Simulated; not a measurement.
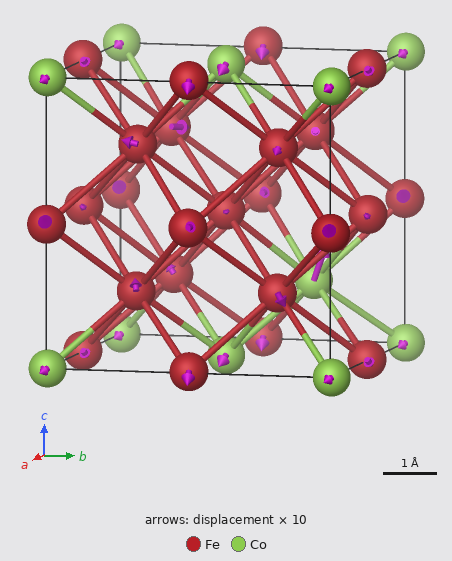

This is a relaxation of a crystal of Fe₁₃Co₃ (a generated structure, set up in P1) (coarse preliminary run). The starting structure is drawn; purple arrows show the displacements (the part carried along by the change of the cell is left out), 10 times their true length.

A ball-and-stick model of the cell of the calculation, seen slightly off an axis.

Case: Co and Fe exchanged on 1 pairs of sites drawn at random in a supercell of the crystal.

Level of theory: DFT PBEsol, scalar-relativistic, plane waves, PAW. Set-up: plane-wave cutoff 420 eV; k-point mesh 3 × 3 × 3; occupations gaussian; smearing width 0.1 eV; collinear spin; cell and atoms relaxed; force threshold 0.04 eV/Å; at most 50 steps.

Question: Atoms of which element are displaced furthest, and by how much?

Answer: Cobalt: up to 0.081 Å, against 0.054 Å for iron.

Question: What happened in the run?

Answer: Over 2 accepted moves (3 points after the start) the energy falls by 0.123 eV per cell of the calculation. Largest force component: 0.89 eV/Å at the start, 0.013 eV/Å at the end. The pressure goes from −1.03 to 0.01 GPa. The SCF was repeated once at an unchanged geometry on a basis and grid sized afresh for the cell, which shifted the energy by 0.7 meV per cell of the calculation at most. A Co atom moves most relative to the cell: 0.081 Å roughly along [1 1 3]. Largest moves by element: Co 0.081 Å, Fe 0.054 Å. Cell: a 5.601 → 5.591 Å (−0.2 %), b 5.601 → 5.587 Å (−0.3 %), c 5.595 → 5.584 Å (−0.2 %). Volume −0.6 %. Near-neighbour distances that change, for instance: Co–Fe 2.501 → 2.417 Å, Co–Co 2.353 → 2.428 Å, Fe–Fe 2.492 → 2.421 Å, Co–Fe 2.473 → 2.406 Å. The space group (tolerance 0.01 Å) goes from P1 (No. 1) to Cmm2 (No. 35).

Limits of the set-up: the k-point mesh may be coarse for a cell with partly filled bands.

Timing: the PBEsol cell relaxation behind this (16 atoms in its input) took 1.7 min (wall time) on 4 threads of Intel Xeon 6975P-C (Granite Rapids), with a peak memory of 1.4 GiB. The command was `dft run input.yaml --threads 4 --pin off --max-ram 9216MiB --backend cpu --events-out ev --progress --plain --runs-dir out`. The host was shared, so the time is rough. The program was a development build.
